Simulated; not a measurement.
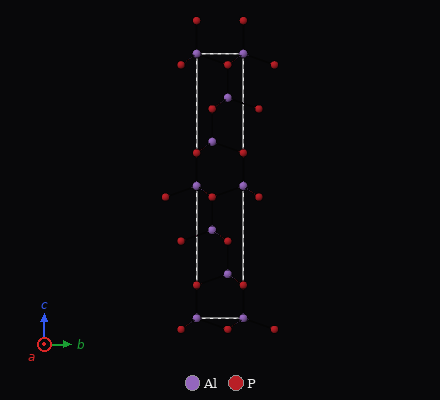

The structure, seen along [100]; the drawing may span several cells.

Structure (in its standard cell), the end point of a relaxation with the program, DFT PBEsol, scalar-relativistic, plane waves, PAW; the starting structure was generated, so it need not be a known form of this composition:

```cif
data_structure
_symmetry_space_group_name_H-M 'P6_3mc'
_symmetry_Int_Tables_number 186
_cell_length_a 3.8658
_cell_length_b 3.8658
_cell_length_c 18.9674
_cell_angle_alpha 90.000
_cell_angle_beta 90.000
_cell_angle_gamma 120.000
_cell_volume 245.49
loop_
_atom_site_label
_atom_site_type_symbol
_atom_site_symmetry_multiplicity
_atom_site_Wyckoff_symbol
_atom_site_fract_x
_atom_site_fract_y
_atom_site_fract_z
_atom_site_occupancy
Al1 Al 2 a 0.00000 0.00000 0.00001 1
P1 P 2 a 0.00000 0.00000 0.12529 1
Al2 Al 2 b 0.33333 0.66667 0.16672 1
P2 P 2 b 0.33333 0.66667 0.29164 1
Al3 Al 2 b 0.66667 0.33333 0.33321 1
P3 P 2 b 0.66667 0.33333 0.45813 1
```

What does the kinematic electron diffraction pattern along [100] look like at 120 kV (B = 0.5 Å²)?

The spots form a rectangular net whose two shortest vectors correspond to d = 18.97 Å and 3.35 Å, 90.0° apart. They are 0 0 -1 (itself extinct) and 0 1 0 (itself too weak to see). The pattern has symmetry 2mm. A screw axis and a glide plane both extinguish reflections such as 0 0 1, 0 0 3, 0 0 5; reflections such as 0 3 -1, 0 3 1, 0 3 -3 are allowed by the space group but vanish because the atoms sit on special positions; reflections such as 0 0 2, 0 0 4, 0 1 0 are allowed by the space group alone, but for these atoms absent or too weak to see.

Strongest reflections with d > 0.97 Å, one of each family (|F|² from tabulated Gaussian fits of the electron scattering factors, times a small damping for the curvature of the Ewald sphere):

```
  hkl  d (Å)  I (strongest = 100)
0 0 6  3.161                  100
0 1 2  3.157                   25
0 1 8  1.935                   16
0 1 1  3.297                   15
0 1 9  1.784                   15
0 3 0  1.116                   12
```

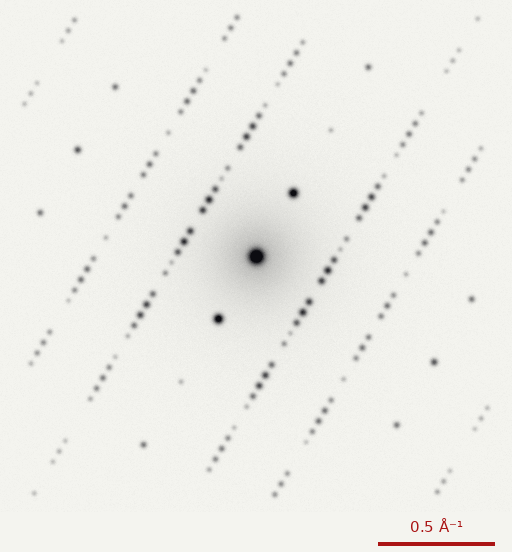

Calculated pattern, seen from the source side with [100] pointing towards the source.

The PBEsol cell relaxation behind this (12 atoms in its input) took 38 s of wall time on one thread of Intel Xeon 6975P-C (Granite Rapids), with a peak memory of 0.56 GiB. Launch command: `dft run input.yaml --threads 1 --pin off --max-ram 2560MiB --backend cpu --events-out ev --progress --plain --runs-dir out`. The host was shared with other jobs. The program was a development build.
